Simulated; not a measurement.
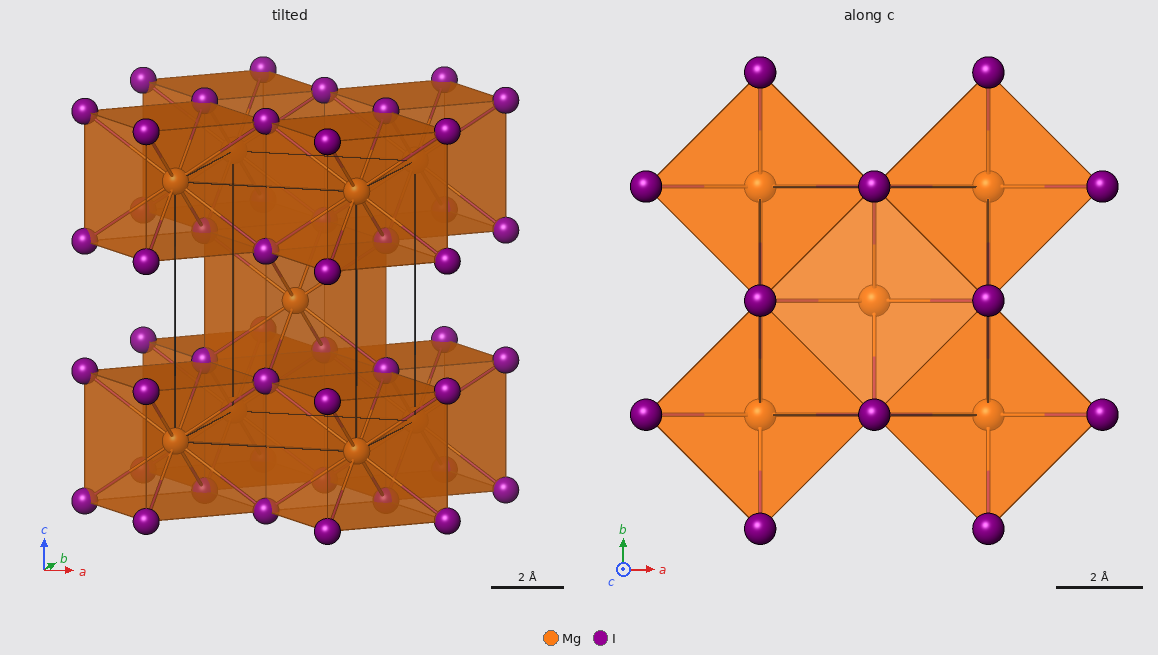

Drawn in the polyhedral manner and seen slightly off an axis and along the c axis. The conventional unit cell is drawn as a box. Some neighbours outside the box are added.

MgI2, space group I4/mmm (No. 139), a = 5.311 Å, b = 5.311 Å, c = 7.354 Å, α = 90.00°, β = 90.00°, γ = 90.00°. Origin of the cell: a structure type filled with these elements by a generator (whether the compound takes this form wasn't checked). The cell was then strained or its atoms displaced on purpose. A calculation with the program used it as input.

This one geometry was computed with an electronic-structure code (DFT, plane waves, PAW) at three levels of theory: r2SCAN, HSE06 and PBE. It was relaxed with r2SCAN and then strained.

**How does the band gap change with the level of theory?**

PBE: a gap of 0.52 eV, indirect; r2SCAN: a gap of 1.25 eV, indirect; HSE06: a gap of 1.34 eV, indirect.

**Collect the results in a table.**

| level | cutoff (eV) | k-mesh of the run's cell | gap (eV) | pressure (GPa) |
| --- | --- | --- | --- | --- |
| r2SCAN | 500 | 6×6×6 | 1.25 | 0.7 |
| HSE06 | 420 | 4×4×4 | 1.34 | 0.2 |
| PBE | 420 | 6×6×6 | 0.52 | 0.9 |

Gaps are taken on the k-mesh, the band path or extra points of each run.

Wall-clock times with 3 atoms in the input: PBE single point, 1.5 s; r2SCAN single point, 3.4 s; HSE06 single point, 31 s. They ran on 4 threads (processor not recorded). This isn't a like-for-like benchmark. The program was a development build.
